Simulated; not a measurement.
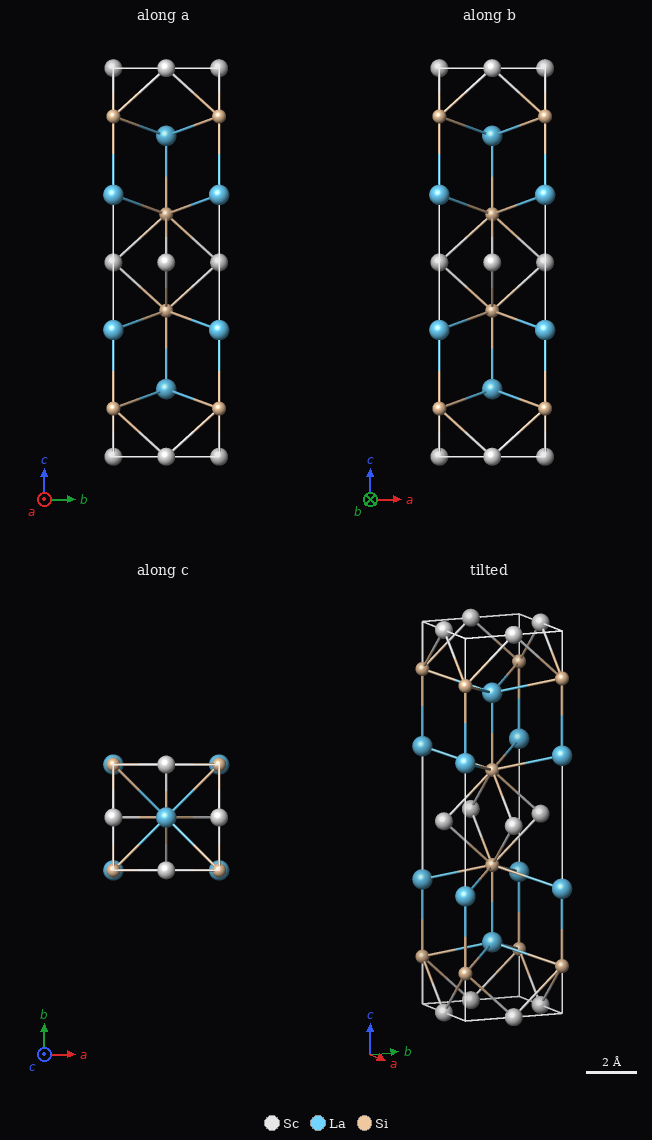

The structure above is drawn in ball-and-stick style and viewed along the a axis, along the b axis, along the c axis and slightly off an axis. The frame is the conventional unit cell; atoms at its boundary are shown with their periodic copies.

Lattice parameters: a = 4.306 Å, b = 4.306 Å, c = 15.820 Å, α = 90.00°, β = 90.00°, γ = 90.00°.

Record the structure as a table of Wyckoff sites, with free fractional coordinates to two decimals.

Space group I4/mmm (No. 139).
```json
{"atom": "Sc", "site": "4c", "x": "0.00", "y": "0.50", "z": "0.00"}
{"atom": "La", "site": "4e", "x": "0.00", "y": "0.00", "z": "0.33"}
{"atom": "Si", "site": "4e", "x": "0.00", "y": "0.00", "z": "0.12"}
```

Where the cell comes from: a generated cell, made by putting these elements into a known structure type (the compound may or may not exist in this form). No relaxation was applied. It went into a calculation with the program.

At this level of theory the cell isn't at rest (force components up to 0.6 eV/Å), so its distances can differ from those at equilibrium, the more so the softer the solid.

Timing: the run behind this (6 atoms in its input) took 2.7 min on one thread (processor not recorded). The program was a development build.
